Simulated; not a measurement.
O32Ca32H: several calculations on one system

## 1. Relaxation

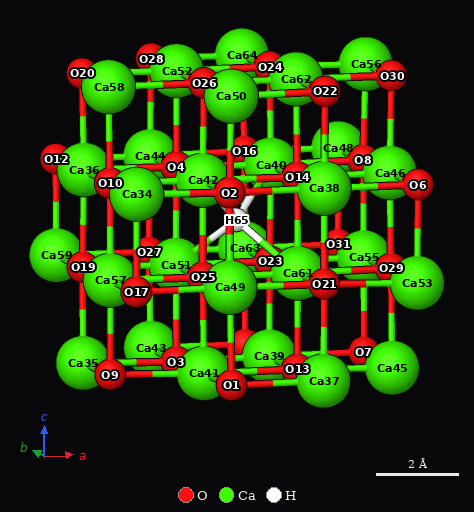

Starting structure of a defect cell of composition O32Ca32H (cell charge +1). The picture is a ball-and-stick view of the atoms within 5.8 Å of the atom that moves most (axes of the cell of the calculation (origin shifted)), seen slightly off an axis.

All numbers below come from DFT, PBEsol, PAW, plane waves.

Set-up: plane-wave cutoff 420 eV; k-point mesh 1 × 1 × 1; mesh shifted by (0.25, 0.25, 0.25); no spin polarisation; atoms relaxed in a fixed cell; force threshold 0.03 eV/Å; at most 80 steps.

```xyz
65
Lattice="9.5352 0.0000 0.0000 0.0000 9.5352 0.0000 0.0000 0.0000 9.5352" Properties=species:S:1:pos:R:3 pbc="T T T"
O     2.4265    0.0110    9.5267
O     2.3735    0.0198    4.7478
O     2.3785    4.7632    9.5097
O     2.3736    4.7579    4.7862
O     7.1570    0.0091    0.0056
O     7.1606    9.5224    4.7766
O     7.1483    4.7673    0.0446
O     7.1254    4.7488    4.7817
O     0.0307    2.4271    0.0387
O     0.0125    2.4012    4.7627
O     0.0087    7.1966    0.0139
O     9.5267    7.1598    4.7628
O     4.7704    2.3851    0.0017
O     4.7668    2.3599    4.7442
O     4.8048    7.1582    0.0187
O     4.7842    7.1336    4.7875
O     0.0067    0.0364    2.3768
O     9.5281    9.5214    7.1710
O     0.0028    4.7986    2.3885
O     9.5153    4.7758    7.1735
O     4.7688    9.5121    2.4101
O     4.7931    9.5255    7.1580
O     4.7579    4.7754    2.3686
O     4.7451    4.7382    7.1710
O     2.3599    2.3486    2.3619
O     2.3867    2.3497    7.1535
O     2.3484    7.1280    2.3876
O     2.4064    7.1125    7.1563
O     7.1655    2.4138    2.4000
O     7.1647    2.3738    7.1617
O     7.1664    7.1428    2.4029
O     7.1173    7.1506    7.1272
Ca    9.5325    9.5167    0.0011
Ca    0.0034    9.5299    4.7906
Ca    0.0002    4.7542    0.0346
Ca    0.0320    4.7742    4.7948
Ca    4.7510    9.5134    0.0223
Ca    4.7803    0.0212    4.7636
Ca    4.7405    4.7640    0.0253
Ca    4.7865    4.7867    4.7485
Ca    2.3941    2.3818    9.5238
Ca    2.3647    2.3821    4.7541
Ca    2.4017    7.1181    0.0241
Ca    2.3999    7.1718    4.7418
Ca    7.1879    2.3972    9.4896
Ca    7.1203    2.3743    4.7686
Ca    7.1793    7.1397    9.5307
Ca    7.1693    7.1352    4.7728
Ca    2.3808    0.0167    2.4092
Ca    2.4118    9.5317    7.1242
Ca    2.3754    4.7903    2.3641
Ca    2.3853    4.7739    7.1471
Ca    7.1381    9.5297    2.3504
Ca    7.1494    0.0136    7.1729
Ca    7.1460    4.7776    2.3802
Ca    7.1831    4.7421    7.1479
Ca    0.0103    2.3571    2.3739
Ca    9.5094    2.3953    7.1395
Ca    0.0074    7.1544    2.3861
Ca    0.0038    7.1550    7.1466
Ca    4.7844    2.3696    2.3729
Ca    4.7458    2.4116    7.1582
Ca    4.8021    7.1701    2.3846
Ca    4.7312    7.1765    7.1438
H     3.5664    3.5753    3.5794
```

> Where does the relaxation end?

H65 moves most: 1.02 Å along [1 −1 1]. By element the largest moves are H 1.02 Å, Ca 0.18 Å, O 0.10 Å. The lattice vectors keep their values. Among the contacts that change: O14–H65 2.068 → 0.980 Å, Ca51–H65 2.091 → 3.063 Å, Ca40–Ca61 3.389 → 3.698 Å, Ca42–Ca61 3.395 → 3.692 Å. New near contacts form, among them: O14–H65 (2.07 → 0.98 Å). Near contacts open, among them: Ca51–H65 (2.09 → 3.06 Å). Among the angles between lasting bonds that change: Ca42–O25–Ca61 89.6° → 100.9°, Ca40–O4–Ca42 90.9° → 100.9°, Ca40–H65–Ca61 108.5° → 117.3°. The energy falls by 3.027 eV per cell of the calculation in 14 geometry steps. The largest force component goes from 1.1 to 0.025 eV/Å.

History of the run:

```json
{"step": "0", "E − E(0), meV/atom": "0.00", "largest force component, eV/Å": "1.1393"}
{"step": "1", "E − E(0), meV/atom": "-11.72", "largest force component, eV/Å": "0.7449"}
{"step": "2", "E − E(0), meV/atom": "-16.22", "largest force component, eV/Å": "0.2427"}
{"step": "3", "E − E(0), meV/atom": "-17.12", "largest force component, eV/Å": "0.1272"}
{"step": "4", "E − E(0), meV/atom": "-17.72", "largest force component, eV/Å": "0.1841"}
{"step": "5", "E − E(0), meV/atom": "-19.88", "largest force component, eV/Å": "0.6966"}
{"step": "6", "E − E(0), meV/atom": "-23.06", "largest force component, eV/Å": "0.9812"}
{"step": "7", "E − E(0), meV/atom": "-27.79", "largest force component, eV/Å": "1.1234"}
{"step": "8", "E − E(0), meV/atom": "-36.62", "largest force component, eV/Å": "0.9544"}
{"step": "9", "E − E(0), meV/atom": "-38.52", "largest force component, eV/Å": "3.8861"}
{"step": "10", "E − E(0), meV/atom": "-44.51", "largest force component, eV/Å": "1.1154"}
{"step": "11", "E − E(0), meV/atom": "-45.85", "largest force component, eV/Å": "0.2785"}
{"step": "12", "E − E(0), meV/atom": "-45.88", "largest force component, eV/Å": "0.4794"}
{"step": "13", "E − E(0), meV/atom": "-46.57", "largest force component, eV/Å": "0.0245"}
{"step": "14", "E − E(0), meV/atom": "-46.57", "largest force component, eV/Å": "0.0245"}
```

After the run, drawn alike:

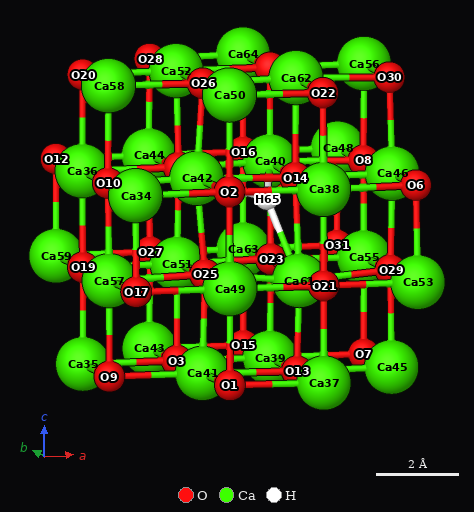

Limits of the set-up: the cell is charged, on a uniform background, and energies carry no finite-size correction.

## 2. Relaxation

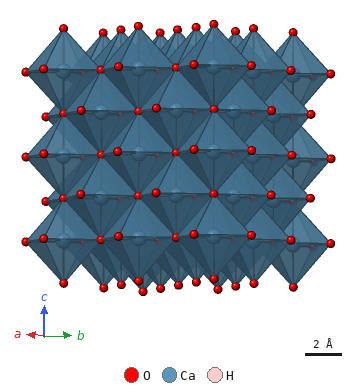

This is the input geometry for a relaxation of a defect cell of composition O$_{32}$Ca$_{32}$H (cell charge +1). A polyhedral model of the cell of the calculation, seen from a free direction.

Computed with an electronic-structure code, DFT, HSE06, PAW, plane waves.

Set-up: plane-wave cutoff 420 eV; k-point mesh 1 × 1 × 1; mesh shifted by (0.25, 0.25, 0.25); no spin polarisation; atoms relaxed in a fixed cell; force threshold 0.03 eV/Å; at most 80 steps.

```
O Ca H
1.0
     9.53520    0.00000    0.00000
     0.00000    9.53520    0.00000
     0.00000    0.00000    9.53520
O Ca H
32 32 1
Cartesian
  2.3821 0.0097 9.5320
  2.3674 0.0108 4.7671
  2.3903 4.7635 0.0031
  2.4267 4.7270 4.7700
  7.1401 0.0127 9.5213
  7.1180 0.0357 4.7539
  7.1427 4.7712 9.5330
  7.1426 4.7863 4.7679
  9.5319 2.3901 9.5316
  9.4934 2.3888 4.7647
  9.5320 7.1557 9.5330
  9.5318 7.1573 4.7632
  4.7641 2.3890 9.4902
  4.7307 2.4231 4.7297
  4.7628 7.1568 9.5319
  4.7639 7.1985 4.7643
  9.5324 0.0096 2.3814
  9.5210 0.0127 7.1410
  0.0019 4.7627 2.3907
  9.5322 4.7721 7.1441
  4.7672 0.0104 2.3665
  4.7536 0.0369 7.1166
  4.7687 4.7234 2.4299
  4.7671 4.7865 7.1430
  2.4273 2.3835 2.4270
  2.3676 2.3864 7.1430
  2.3902 7.1508 2.3898
  2.3820 7.1571 7.1441
  7.1431 2.3854 2.3668
  7.1182 2.3995 7.1179
  7.1428 7.1559 2.3822
  7.1400 7.1675 7.1408
  9.5289 9.5319 9.5290
  9.5077 9.5190 4.7610
  0.0018 4.7818 0.0027
  9.5257 4.7941 4.7645
  4.7609 9.5183 9.5058
  4.7463 9.4952 4.7456
  4.7639 4.7942 9.5245
  4.8097 4.9571 4.8111
  2.3591 2.3894 9.5245
  2.2019 2.3442 4.8094
  2.3709 7.1510 0.0025
  2.3589 7.1640 4.7642
  7.1706 2.3921 9.5065
  7.1957 2.4076 4.7462
  7.1562 7.1594 9.5293
  7.1704 7.1825 4.7618
  2.3764 0.0020 2.3763
  2.3655 9.5339 7.1548
  2.3953 4.7568 2.3968
  2.3764 4.7771 7.1512
  7.1557 9.5331 2.3659
  7.1406 0.0140 7.1396
  7.1502 4.7756 2.3781
  7.1557 4.7877 7.1557
  9.5254 2.3892 2.3597
  9.5081 2.3926 7.1696
  0.0017 7.1510 2.3718
  9.5287 7.1599 7.1570
  4.8100 2.3421 2.1965
  4.7465 2.4078 7.1939
  4.7638 7.1643 2.3593
  4.7610 7.1828 7.1702
  4.1721 2.9921 4.1597
```

### Predict the outcome.

Over 3 geometry steps the energy falls by 10.9 meV per cell of the calculation. Largest force component: 0.55 eV/Å at the start, 0.0028 eV/Å at the end. H65 moves most: 0.031 Å along [1 −2 2]. By element the largest moves are H 0.031 Å, O 0.009 Å, Ca 0.006 Å. The lattice vectors keep their values. Some distances before and after: O14–H65 0.980 → 0.959 Å, Ca38–Ca42 3.487 → 3.496 Å, O14–Ca42 2.531 → 2.540 Å, O23–Ca39 2.442 → 2.436 Å. The run took 18 s on 1 × NVIDIA GB200 with 8 threads of Arm Neoverse-V2, peak memory 3 GiB.

Limits of the set-up: the cell is charged, on a uniform background, and energies carry no finite-size correction.

## 3. Defect

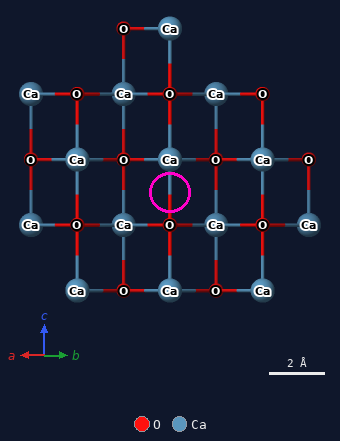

Perfect CaO. A ball-and-stick model of the atoms within 6.0 Å of one point, in a slice 4.2 Å thick across the line of sight, seen along [110].

The calculation used DFT, PBEsol, PAW, plane waves. Settings: plane-wave cutoff 420 eV; k-point mesh 1 × 1 × 1; mesh shifted by (0.25, 0.25, 0.25); no spin polarisation. Fermi-Dirac smearing of 0.01 eV. A uniform background neutralises the charged cell. The axes drawn are those of the host's conventional cell.

An extra hydrogen atom is put between the host's atoms (an interstitial) at the ringed place, in charge state +1. The supercell has 64 sites, and the atoms are relaxed at the host's cell.

### How do the neighbours respond?

The H atom starts at a place that has, in the undisturbed host, about 4 Ca at 2.06 to 2.07 Å, 4 O at 2.06 to 2.07 Å around it and ends with 1 O at 0.98 Å. Of the host's atoms, a calcium atom moves furthest from its site, by 0.20 Å. The H atom itself moves about 1.03 Å from where it was put, the exact value depending on how a shift of the host is counted.

The relaxed defect, seen from the same direction:

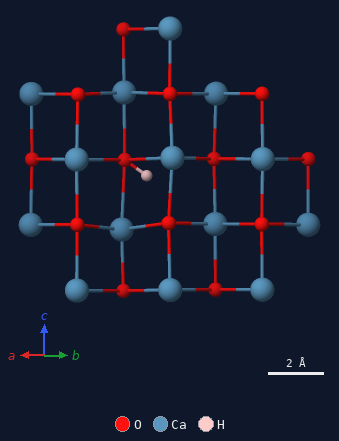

Limits of the set-up: the cell is charged, on a uniform background, and energies carry no finite-size correction.

## 4. Defect

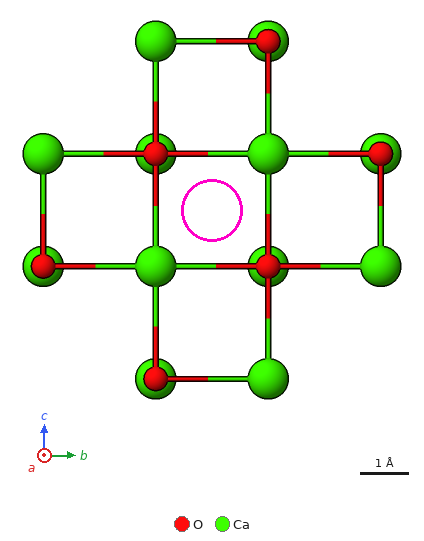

Perfect CaO. A ball-and-stick model of the atoms within 4.6 Å of one point, in a slice 5.0 Å thick across the line of sight, seen along the a axis.

Method: DFT, HSE06, PAW, plane waves. Set-up: plane-wave cutoff 420 eV; k-point mesh 1 × 1 × 1; mesh shifted by (0.25, 0.25, 0.25); collinear spin. Fermi-Dirac smearing of 0.01 eV. The axes drawn are those of the host's conventional cell.

An extra hydrogen atom is put between the host's atoms (an interstitial) at the ringed place, in charge state 0. The supercell has 64 sites, and the atoms are relaxed at the host's cell.

How do the neighbours respond?

The H atom starts at a place that has, in the undisturbed host, about 4 Ca at 2.06 to 2.07 Å, 4 O at 2.06 to 2.07 Å around it and ends with 4 Ca at 2.10 Å, 4 O at 2.13 Å. Of the host's atoms, an oxygen atom moves furthest from its site, by 0.07 Å. The cell's net moment is 1.00 μB.

The relaxed defect, seen from the same direction:

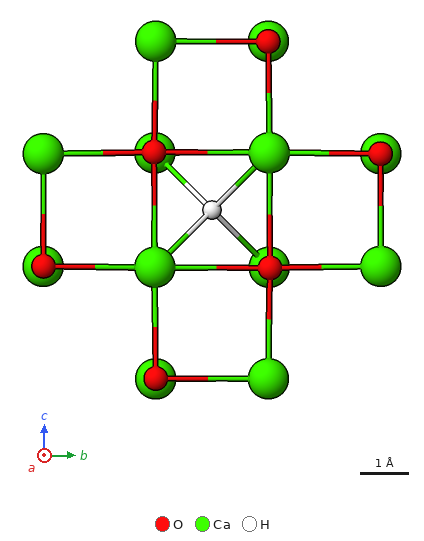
